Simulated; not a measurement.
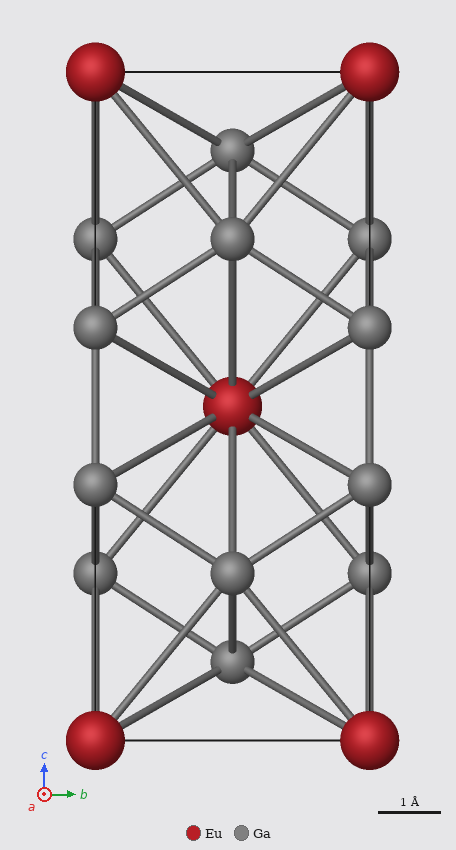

The crystal in a ball-and-stick representation, seen along the a axis. The lines enclose the conventional unit cell; boundary atoms appear with their images.

The cell is given by a = 4.43 Å, b = 4.43 Å, c = 10.79 Å, α = 90.00°, β = 90.00°, γ = 90.00°.

The composition is EuGa4.

**Give the crystal system and centring.**

Body-centred tetragonal.

**What lies around Eu?**

16 Ga at about 3.4 to 3.5 Å.

**Describe the bonded network.**

The bonds build a three-dimensional framework.

Origin of the cell: a structure type known for this compound. The geometry comes from a coarse first relaxation with DFT PBE+U, scalar-relativistic, plane waves, PAW.

Cost: the PBE+U fixed-volume relaxation behind this (5 atoms in its input) took 13 s (wall time) on 4 threads of Arm Neoverse V2, with a peak memory of 0.71 GiB. The host was shared, and the program was a development build.
